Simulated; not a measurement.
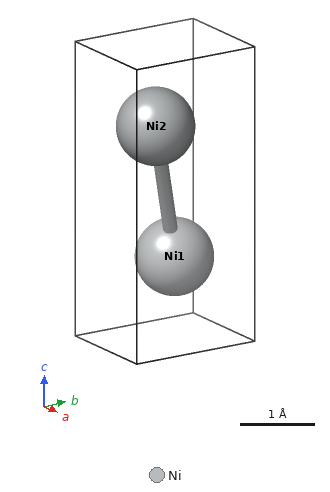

Fig. 1: The input geometry of run A (ball-and-stick view of the cell of the calculation, seen slightly off an axis; atoms are numbered from 1 in the order of the input). Near neighbours in the crystal (not all of them lie inside the picture): Ni has 12 Ni at 2.49 Å.

## Ni: a changed input and its effect

System: Ni (2 atoms in the cell).
Method of run A: DFT, revPBE, plane waves (420 eV) with PAW, scalar-relativistic, spin-polarised.

The structure was built on a prototype by a generator; it need not be a known phase. Text and figures count atoms from 1; the logs count them from 0 in places.

## Input file, run A
```yaml
crystal:
  lattice:
    - [2.491755966, 0.0, 0.0]
    - [-1.245877983, 2.1579239666, 0.0]
    - [0.0, 0.0, 4.0690374925]
  atoms:
    - { symbol: Ni, position: [0.3333333333, 0.6666666667, 0.25], spin: 0.8 }
    - { symbol: Ni, position: [0.6666666667, 0.3333333333, 0.75], spin: -0.8 }
hamiltonian:
  xc: revpbe
  pseudopotentials:
    kind: paw
    paw:
      Ni: "pseudopotentials/Ni.paw"
basis:
  ecutwfc: 420
  fft_grid_basis: typed
kpoints:
  mp_grid: { grid: [14, 14, 8], shift: [0, 0, 0] }
magnetization:
  spin_polarized: true
scf:
  occupations: { method: fermi_dirac, width: 0.05 }
relax:
  max_steps: 60
  f_tol: 0.01
  cell: {}
```

Hardware: 2 threads of an Arm (aarch64) CPU, shared host.

## Output, shortened to warnings, some set-up lines, iterations and results (run A)
```
WARN: the starting moments were not kept: 1 of 2 ended reversed and 1 kept their direction, counting a site from 0.1 of the cell's largest site moment. The largest reversed, site 1 (counted from 0, in the order of the report's site_moments_mub), started with -0.8 μB and closes at +7.2e-1 μB in its sphere. The starting moments cancel, and the net magnetisation is 1.4e0 μB in size, over 0.1 of its …
Basis set: ecut = 420 eV, 403 PW (Γ), exchange–correlation on 36×36×60 points (8 copies of the dense FFT grid, shifted against one another)
Symmetry: 12 space group operations
k-points: 120 of 1568 (time reversal used)
Initial density: superposition of atomic densities (chi_scale 0.1, normalization cell)
[...]
SCF iter   1: F=—  HF=-11684.720880 eV  |F-HF|=—  |Δ(HF+E_count)|=         —  Δρ=4.04e-2 (↑4.04e-2 ↓4.04e-2)  dr2=8.09e-1  dr2_m=4.15e-2  M=-0.000 μB ∫|m|=1.454 μB  β_m=0.30  …
SCF iter   2: F=—  HF=-11684.725129 eV  |F-HF|=—  |Δ(HF+E_count)|=   4.25e-3  Δρ=1.58e-2 (↑1.58e-2 ↓1.58e-2)  dr2=3.04e-2  dr2_m=2.30e-2  M=-0.000 μB ∫|m|=1.390 μB  β_m=0.29  …
SCF iter   3: F=—  HF=-11685.295861 eV  |F-HF|=—  |Δ(HF+E_count)|=         —  Δρ=4.00e-2 (↑4.00e-2 ↓4.00e-2)  dr2=5.49e-2  dr2_m=2.88e-1  M=0.000 μB ∫|m|=0.953 μB  β_m=0.29  …
SCF iter   4: F=—  HF=-11685.738634 eV  |F-HF|=—  |Δ(HF+E_count)|=   4.43e-1  Δρ=3.36e-2 (↑3.36e-2 ↓3.36e-2)  dr2=2.16e-2  dr2_m=2.14e-1  M=-0.000 μB ∫|m|=0.880 μB  β_m=0.51  …
SCF iter   5: F=—  HF=-11686.459313 eV  |F-HF|=—  |Δ(HF+E_count)|=   7.21e-1  Δρ=2.60e-2 (↑2.60e-2 ↓2.48e-2)  dr2=2.48e-1  dr2_m=2.82e-2  M=0.007 μB ∫|m|=0.648 μB  β_m=0.52  …
[... 55 lines ...]
SCF iter   8: F=—  HF=-11686.549536 eV  |F-HF|=—  |Δ(HF+E_count)|=   1.22e-6  Δρ=3.39e-7 (↑1.59e-7 ↓3.39e-7)  dr2=2.04e-11  dr2_m=4.91e-12  M=1.383 μB ∫|m|=1.569 μB  β_m=0.66 …
SCF iter   9: F=—  HF=-11686.549536 eV  |F-HF|=—  |Δ(HF+E_count)|=  2.16e-10  Δρ=3.22e-7 (↑8.31e-8 ↓3.22e-7)  dr2=1.67e-11  dr2_m=4.82e-12  M=1.383 μB ∫|m|=1.569 μB  β_m=0.83 …
SCF iter  10: F=-11686.549536 eV  HF=-11686.549536 eV  |F-HF|=1.46e-11  |Δ(HF+E_count)|=  8.91e-11  Δρ=1.78e-7 (↑4.22e-8 ↓1.78e-7)  dr2=9.07e-12  dr2_m=9.62e-13  M=1.383 μB …
SCF 5 converged in 10 iterations: F = -11686.549536 eV  dr2 = 9.07e-12
relax step   5: F+E_penalty+E_count = -11686.54953572 eV  Δ(F+E_penalty+E_count) = -1.817e-4 eV  max|allowed force component| = 3.701e-17 eV/Å  Δτ_max = 0.0000 Å  P = -0.023 …
basis re-selected at this cell: Δ(F+E_penalty+E_count) = -1.817e-4 eV, ΔP = -0.021 GPa vs the last step (what re-selecting the basis moved, of the pressure what is left beyond the Pulay correction that the steps carried, after the strain that the cell walked since its last selection, with what the …
SCF converged after 10 iterations
Magnetization: 1.3826 μB (18.6913 up, 17.3087 down)
Absolute magnetization: 1.5709 μB (∫|ρ↑−ρ↓|, with the PAW one-centre terms)
Spin contamination: 0.0158 ħ² per cell (⟨S²⟩ above its minimum at these occupations)
Per-site moments (μB) at R_I (Å): [(0.731446185822065, 1.0339652102909789), (0.7314468541421233, 1.0339652102909789)]
Free energy (F): -11686.549536 eV
Harris-Foulkes:  -11686.549536 eV  (|F-HF|=1.46e-11)
Internal energy: -11686.512119 eV  (E = F + TS)
E sigma→0 (E₀):  -11686.530828 eV
Entropy (-TS):   -0.037416 eV (-18.708 meV/atom)
Fermi energy:    17.727511 eV
--- Per-component energies (eV) ---
  E_band       = -585.100192
  E_kinetic    = 562.720809
  E_local      = -6961.195504  (includes V_loc(G=0)·N_el)
  E_nonlocal   = 1271.562824
  E_hartree    = 2905.099160
  E_xc         = -169.061964
  E_vxc        = -217.785375  (∫ρ·V_xc dr)
  E_paw        = -3267.296709  (= ΣΔE_a)
  E_vpaw       = -1050.602340  (= ΣTr[D̂ρ^β])
  E_aug_tail   = 0.001040  (compensation charges beyond the density's cutoff)
  E_ewald      = -6028.278811
  E_core_change = -0.062964  (= ΣΔE_core)
  E_smearing   = -0.037416  (= −TS)
  E_closure    = 0.000000  (closes the sum)
  Σ components = -11686.549536   (vs F -11686.549536, Δ=0.00e0)
--- Forces (eV/Å), atoms counted from 1 ---
  atom   1  Ni     0.00000000    -0.00000000     0.00000000
  atom   2  Ni     0.00000000     0.00000000     0.00000000
  max |Σ_I F_I| component: 1.39e-17 eV/Å
--- Stress (GPa, compression-positive) ---
       -0.034468      -0.000000       0.000000
       -0.000000      -0.034468       0.000000
        0.000000       0.000000      -0.000284
  P = ⅓ Tr σ = -0.0231 GPa (-0.231 kbar)
--- Relaxed structure (4 steps of the walk, 4 accepted, 1 SCFs on fresh bases) ---
  F+E_penalty+E_count = -11686.54953572 eV   max|allowed force component| = 3.701e-17 eV/Å   (the final SCF, on the basis selected at the relaxed cell)
  cell:  # Å, volume = 22.3361 Å³
    - [2.5065823279781307, 9.150965993121242e-34, 0.0]
[...]
```

For run B the input was changed thus:
```diff
-    - { symbol: Ni, position: [0.3333333333, 0.6666666667, 0.25], spin: 0.8 }
-    - { symbol: Ni, position: [0.6666666667, 0.3333333333, 0.75], spin: -0.8 }
+    - { symbol: Ni, position: [0.3333333333, 0.6666666667, 0.25] }
+    - { symbol: Ni, position: [0.6666666667, 0.3333333333, 0.75] }
-  spin_polarized: true
+  spin_polarized: false
-  occupations: { method: fermi_dirac, width: 0.05 }
+  occupations: { method: fermi_dirac, width: 0.1 }
```

How does run B compare with run A?

With the same functional and potentials, run B lies 51.1 meV per atom higher (other lines of the input change too). The volume per atom goes from 11.17 to 11.12 Å³. The SCF takes 44 iterations over all geometry steps against 55. The two runs start from different initial densities, which also moves the count.

## Output, shortened to warnings, some set-up lines, iterations and results (run B)
```
Basis set: ecut = 420 eV, 403 PW (Γ), exchange–correlation on 36×36×60 points (8 copies of the dense FFT grid, shifted against one another)
Symmetry: 24 space group operations
k-points: 120 of 1568
Initial density: superposition of atomic densities (neutral atoms: chi_scale 0, normalization atom), corrected by the library's trained network
[...]
SCF iter   1: F=—  HF=-11686.520843 eV  |F-HF|=—  |Δ(HF+E_count)|=         —  Δρ=7.05e-3  dr2=4.00e-3  ethr=1.77e-3  ⟨swp⟩=4.5  Hψ=9626  notcnv=0
SCF iter   2: F=—  HF=-11686.520626 eV  |F-HF|=—  |Δ(HF+E_count)|=   2.17e-4  Δρ=2.20e-3  dr2=3.76e-4  ethr=1.11e-5  ⟨swp⟩=2.4  Hψ=5659  notcnv=0
SCF iter   3: F=—  HF=-11686.520786 eV  |F-HF|=—  |Δ(HF+E_count)|=   1.60e-4  Δρ=5.49e-4  dr2=1.64e-5  ethr=1.05e-6  ⟨swp⟩=2.5  Hψ=3959  notcnv=0
SCF iter   4: F=—  HF=-11686.520807 eV  |F-HF|=—  |Δ(HF+E_count)|=   2.08e-5  Δρ=1.88e-4  dr2=1.62e-6  ethr=4.56e-8  ⟨swp⟩=2.1  Hψ=3686  notcnv=0
SCF iter   5: F=-11686.520807 eV  HF=-11686.520807 eV  |F-HF|=2.60e-8  |Δ(HF+E_count)|=   1.51e-7  Δρ=2.57e-5  dr2=6.01e-8  ethr=4.50e-9  ⟨swp⟩=2.5  Hψ=4704  notcnv=0
[... 48 lines ...]
SCF iter   5: F=-11686.524756 eV  HF=-11686.524756 eV  |F-HF|=0.00e0  |Δ(HF+E_count)|=  1.82e-12  Δρ=1.06e-8  dr2=1.36e-14  ethr=1.00e-12  ⟨swp⟩=1.0  Hψ=2640  notcnv=0
SCF iter   6: F=-11686.524756 eV  HF=-11686.524756 eV  |F-HF|=7.28e-12  |Δ(HF+E_count)|=  5.46e-12  Δρ=4.35e-9  dr2=7.98e-16  ethr=1.00e-12  ⟨swp⟩=1.0  Hψ=2640  notcnv=0
SCF iter   7: F=-11686.524756 eV  HF=-11686.524756 eV  |F-HF|=0.00e0  |Δ(HF+E_count)|=  3.64e-12  Δρ=5.29e-10  dr2=1.56e-17  ethr=1.00e-12  ⟨swp⟩=2.5  Hψ=7644  notcnv=0
SCF 7 converged in 7 iterations: F = -11686.524756 eV  dr2 = 1.56e-17
relax step   7: F+E_penalty+E_count = -11686.52475609 eV  Δ(F+E_penalty+E_count) = +2.282e-6 eV  max|allowed force component| = 1.850e-17 eV/Å  Δτ_max = 0.0000 Å  P = -0.000 …
basis re-selected at this cell: Δ(F+E_penalty+E_count) = +2.282e-6 eV, ΔP = +0.000 GPa vs the last step (what re-selecting the basis moved, of the pressure what is left beyond the Pulay correction that the steps carried, after the strain that the cell walked since its last selection, with what the …
SCF converged after 7 iterations
Free energy (F): -11686.524756 eV
Harris-Foulkes:  -11686.524756 eV  (|F-HF|=0.00e0)
Internal energy: -11686.332315 eV  (E = F + TS)
E sigma→0 (E₀):  -11686.428536 eV
Entropy (-TS):   -0.192441 eV (-96.221 meV/atom)
Fermi energy:    17.637590 eV
--- Per-component energies (eV) ---
  E_band       = -580.029270
  E_kinetic    = 563.528492
  E_local      = -6950.489449  (includes V_loc(G=0)·N_el)
  E_nonlocal   = 1272.509337
  E_hartree    = 2902.224549
  E_xc         = -169.079354
  E_vxc        = -217.813032  (∫ρ·V_xc dr)
  E_paw        = -3268.064926  (= ΣΔE_a)
  E_vpaw       = -1052.214785  (= ΣTr[D̂ρ^β])
  E_aug_tail   = 0.001070  (compensation charges beyond the density's cutoff)
  E_ewald      = -6036.899070
  E_core_change = -0.062964  (= ΣΔE_core)
  E_smearing   = -0.192441  (= −TS)
  E_closure    = 0.000000  (closes the sum)
  Σ components = -11686.524756   (vs F -11686.524756, Δ=0.00e0)
--- Forces (eV/Å), atoms counted from 1 ---
  atom   1  Ni    -0.00000000     0.00000000     0.00000000
  atom   2  Ni     0.00000000    -0.00000000    -0.00000000
  max |Σ_I F_I| component: 2.31e-18 eV/Å
--- Stress (GPa, compression-positive) ---
       -0.000562       0.000000      -0.000000
        0.000000      -0.000562      -0.000000
       -0.000000      -0.000000       0.000720
  P = ⅓ Tr σ = -0.0001 GPa (-0.001 kbar)
--- Relaxed structure (5 steps of the walk, 5 accepted, 2 SCFs on fresh bases) ---
  F+E_penalty+E_count = -11686.52475609 eV   max|allowed force component| = 1.850e-17 eV/Å   (the final SCF, on the basis selected at the relaxed cell)
  cell:  # Å, volume = 22.2404 Å³
    - [2.499811398263549, 4.4682451138287315e-37, 0.0]
    - [-1.2499056991317745, 2.164900175566132, 0.0]
    - [0.0, 0.0, 4.109571136286857]
  atoms:
    - { symbol: Ni, position: [0.33333333333333337, 0.6666666666666667, 0.25000000000000006] }
    - { symbol: Ni, position: [0.6666666666666667, 0.33333333333333337, 0.7500000000000001] }
```

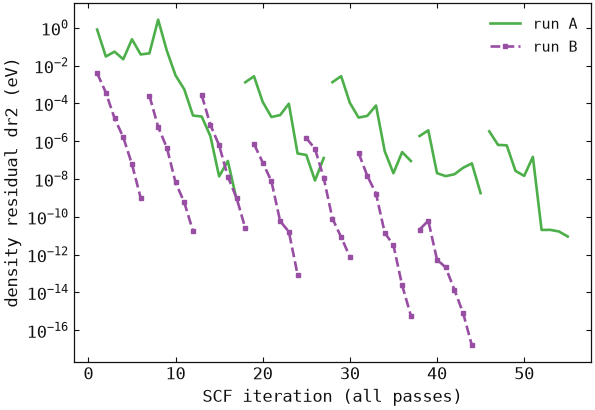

Fig. 2: Convergence of the two runs: density residual dr2 against the SCF iteration. A break in a curve parts two SCF passes. Run A takes 55 iterations in all, and run B takes 44.

## The two runs side by side

| quantity | run A | run B |
| --- | --- | --- |
| outcome | converged | converged |
| free energy per atom (eV) | −5843.2748 | −5843.2624 |
| energy per atom, smearing taken to zero (eV) | −5843.2654 | −5843.2143 |
| net moment of the cell (μB) | 1.38 | – |
| absolute moment of the cell (μB) | 1.57 | – |
| pressure (GPa) | −0.02 | 0.00 |
| volume per atom (Å³) | 11.17 | 11.12 |
| largest force (eV/Å) | 0.000 | 0.000 |
| SCF iterations | 55 | 44 |
| irreducible k-points | 120 | 120 |
| wall time (shared host) | 45 s | 11 s |

For run A: Warnings: starting moments were lost or changed. For run B: The run has no spin polarisation, so a magnetic state may lie lower.
